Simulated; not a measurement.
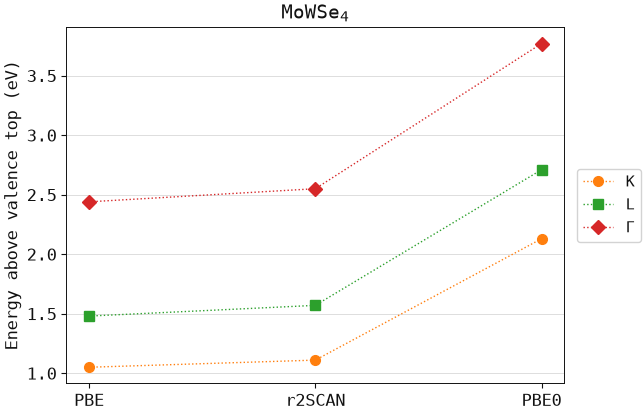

Lowest conduction level at each named k point, counted from the valence-band top at Γ, by several methods on one cell of MoWSe₄, space group P-6m2 (No. 187), 6 atoms in the cell, relaxed with r2SCAN+rVV10; a = 3.302 Å, c = 13.122 Å (hexagonal axes). All runs are without spin-orbit coupling and carry no moments. The smallest gap lies off these points.

```
method  program  K (eV)  L (eV)  Γ (eV)
   PBE  unnamed    1.05    1.48    2.44
r2SCAN  unnamed    1.11    1.57    2.55
  PBE0  unnamed    2.13    2.71    3.77
```

One method is left out: HSE06. Predict its row. It was run as: HSE06, built-in PAW set, 6×6×2 k mesh, 420 eV cutoff, fixed occupations.

HSE06 screens off the long-range part of PBE0's exact exchange, so it lies between PBE and PBE0, here 0.66 eV under PBE0 at K. HSE06 gives 1.47 eV at K, 2.03 eV at L and 3.09 eV at Γ, which is +0.42 eV from PBE at K.

Does HSE06 shift these levels rigidly from PBE?

The shifts are +0.42 eV at K, +0.55 eV at L and +0.65 eV at Γ, and at points that aren't plotted +0.64 eV (A), +0.55 eV (M) and +0.43 eV (H): over the named points that both runs hold, a spread of 0.23 eV on a mean of 0.54 eV, so one shift doesn't describe them.

How do the methods rank at K?

From low to high: PBE 1.05, r2SCAN 1.11, HSE06 1.47, PBE0 2.13 eV.

Settings. PBE: built-in PAW set, 12×12×2 k mesh, 420 eV cutoff, Fermi-Dirac smearing of 0.02 eV. r2SCAN: built-in PAW set, 12×12×2 k mesh, 500 eV cutoff, fixed occupations. PBE0: built-in PAW set, 6×6×2 k mesh, 420 eV cutoff, fixed occupations.

Spin-orbit coupling is left out, which matters for W, Mo and Se. The cell was built by a generator and needn't be a form met in nature. r2SCAN, HSE06 and PBE0: the PAW data sets were made with another functional. LDA, GGA and most meta-GGA functionals understate gaps. HSE06 and PBE0: the k mesh is thin for exact exchange. Over all k points computed the smallest gap is 0.96 eV in PBE, 1.05 eV in r2SCAN, 1.42 eV in HSE06 and 2.07 eV in PBE0.

Wall-clock times with 6 atoms in the input: PBE band structure, 13 s; r2SCAN single point, 16 s; HSE06 single point, 2 min; PBE0 single point, 2 min. They ran on 4 threads of Arm Neoverse V2. Launch command: `dft run input.yaml --threads 4 --pin off --max-ram 6451MiB --backend cpu --events-out ev --progress --plain --runs-dir out`. This isn't a like-for-like benchmark. The hosts were shared, so the times are rough. The program was a development build.
